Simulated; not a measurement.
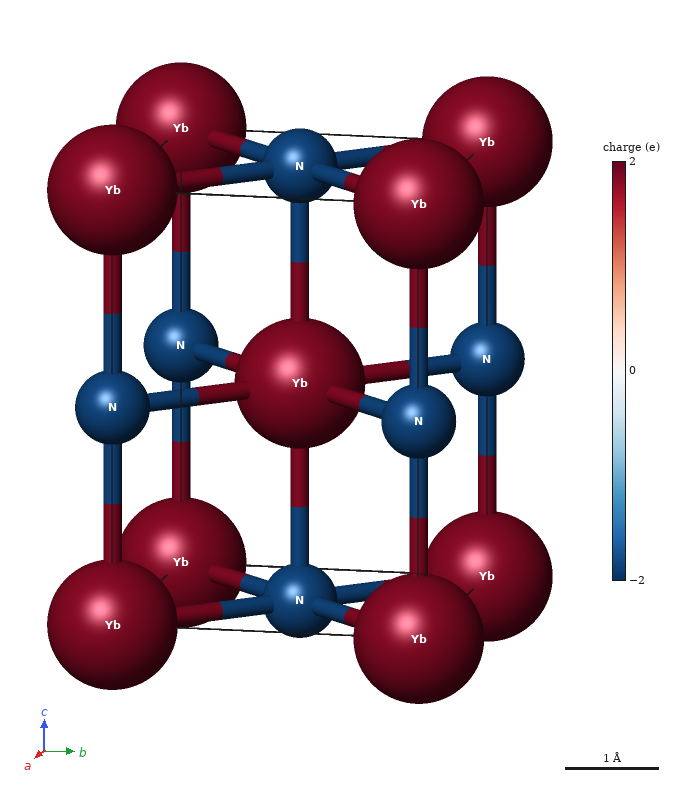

Ball-and-stick drawing of the structure, looking slightly off an axis. The frame is the simulation cell; atoms at its boundary are shown with their periodic copies. The atoms of this YbN cell are coloured by their Bader charge.

Calculation details: unnamed code, DFT, PAW plane waves, PBE+U; plane waves to 420 eV, k-grid 7×7×5, Fermi-Dirac smearing of 0.013 eV, U_eff = 4.36 eV on Yb f, collinear spins. The state is antiferromagnetic.

Question: Describe the charge distribution among the elements.

Answer: Most positive: Yb; most negative: N. Charges: about Yb +1.8 e; N -1.8 e.

Where the cell comes from: a generated cell, made by putting these elements into a known structure type (the compound may or may not exist in this form). No relaxation was applied. It was run through an electronic-structure code as a DFT input.

Timing: the run behind this (4 atoms in its input) took 3.8 min on one thread (processor not recorded). The program was a development build.
